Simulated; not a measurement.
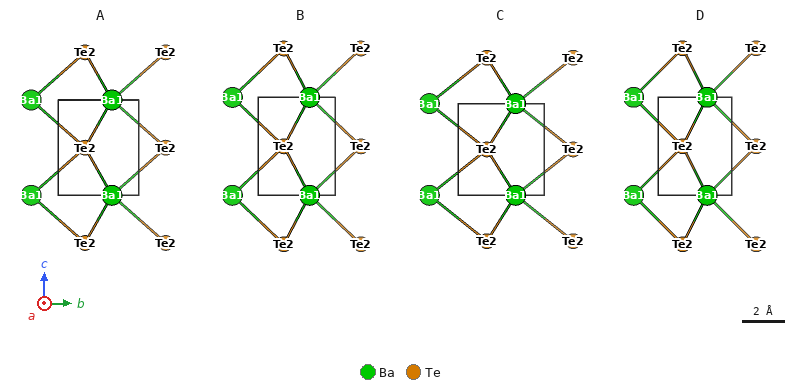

4 geometries from one relaxation of a crystal of BaTe (a generated structure, set up in P-6m2) (coarse preliminary run), in shuffled order. Style: ball-and-stick. Shown: the cell of the calculation, along the a axis.

These are results of DFT PBE, scalar-relativistic, plane waves, PAW, not measurements. Settings: plane-wave cutoff 420 eV; k-point mesh 6 × 6 × 4; occupations gaussian; smearing width 0.1 eV; no spin polarisation; cell and atoms relaxed; force threshold 0.04 eV/Å; at most 70 steps.

> Put them in the order of the run, from the start to the converged end.

D, B, A, C. They are steps 0, 1, 2, 7, at +415 meV per atom, +208 meV per atom, +74.2 meV per atom relative to the last. No atom moves by more than 0.005 Å relative to the cell. The volume changes by +28.9 %, with a = b 4.088 → 4.797 Å (+17.4 %), c 4.720 → 4.417 Å (−6.4 %). Among the contacts that change: Ba1–Te2 3.338 → 3.542 Å. Bond angles that change, for instance: Ba1–Te2–Ba1 90.0° → 77.1°, Te2–Ba1–Te2 90.0° → 77.1°, Ba1–Te2–Ba1 75.5° → 85.2°. The space group stays P-6m2 (No. 187). After 5 accepted moves (7 points after the start) the energy has fallen by 415 meV per atom. All forces vanish by symmetry, so only the cell relaxes. Pressure: 8.68 GPa at the start and 0.09 GPa at the end. At 2 points the geometry stayed and the basis and grid were re-selected for the new cell (energy shift of 7.2 meV per atom at most each time).

The PBE cell relaxation behind this (2 atoms in its input) took 15 s of wall time on one thread of Intel Xeon 6975P-C (Granite Rapids), with a peak memory of 0.45 GiB. Command: `dft run input.yaml --threads 1 --pin off --max-ram 2560MiB --backend cpu --events-out ev --progress --plain --runs-dir out`. The host was shared, so the time is rough. The program was a development build.
